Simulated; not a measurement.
System: Rb, space group Pm-3m (No. 221).

Structure:
```xyz
1
Lattice="4.6247 0.0000 0.0000 0.0000 4.6247 0.0000 0.0000 0.0000 4.6247" Properties=species:S:1:pos:R:3 pbc="T T T"
Rb    0.0000    0.0000    0.0000
```

One of the inputs:
```
crystal:
  lattice:
    - [4.6246684157, 0.0, 0.0]
    - [0.0, 4.6246684157, 0.0]
    - [0.0, 0.0, 4.6246684157]
  atoms:
    - { symbol: Rb, position: [0.0, 0.0, 0.0] }
kpoints:
  mp_grid: { grid: [10, 10, 10] }
  band_path:
    path:
      - [0.0, 0.0, 0.0]
      - [0.0, 0.5, 0.0]
      - [0.5, 0.5, 0.0]
      - [0.0, 0.0, 0.0]
      - [0.5, 0.5, 0.5]
      - [0.0, 0.5, 0.0]
      - [0.5, 0.5, 0.5]
      - [0.5, 0.5, 0.0]
    npoints: 14
scf:
  occupations: { method: fermi_dirac, width: 0.08 }
hamiltonian:
  xc: pbe
  pseudopotentials: { kind: paw }
output:
  forces: true
  stress: true
  eigenvalues: true
  efg: { contact_densities: true }
  populations: true
  bader: true
  dos: { projected: true, de: 0.2, e_range: [-14, 8] }
  write_density: true
  write_potential: true
  elf: true
  volumetric_format: npy
```

Command:
```bash
dft run input.yaml --threads 1 --pin off --max-ram 2048MiB --backend cpu --events-out ev --progress --plain --runs-dir out
```

Method: periodic Kohn-Sham DFT of a crystal at fixed atoms, scaled to the stated factor times the given cell; pressure positive in compression. Level: PBE.

```csv
setting,value
method,frozen-core PAW
relativity,scalar
k mesh,10×10×10
occupations,Fermi–Dirac
smearing width,0.08 eV
wave cutoff,420 eV
PAW set,soft_2
```

V(given) is 98.91 Å³/atom.

Predict the pressure against V/V(given). The V/V(given) takes the values 0.96, 0.98, 1.00, 1.02, 1.04.

The pressure falls from 0.097 GPa at V/V(given) 0.96 to −0.076 GPa at 1.04, and changes sign near 1.00. The volume at zero pressure from a fit of the pressures is 99 Å³/atom. The bulk modulus from that fit is 2.15 GPa.

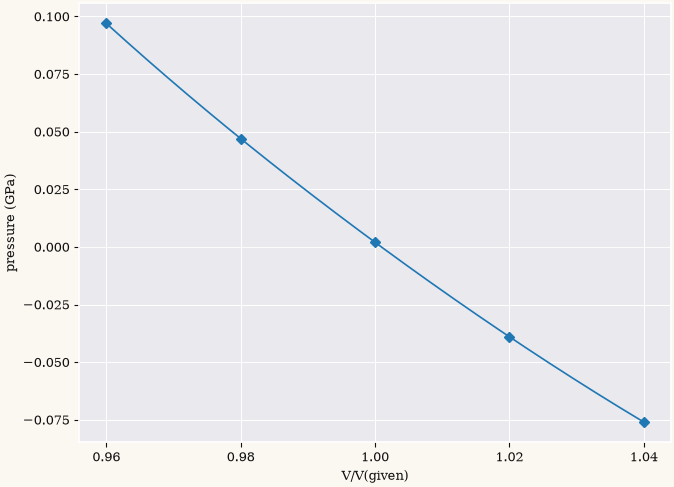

Timing: 5 timed runs behind this took 5 to 12 s of wall time each (median 6.5 s), on one thread of Arm Neoverse N1. The hosts were shared, so the times are rough. The program was a development build.
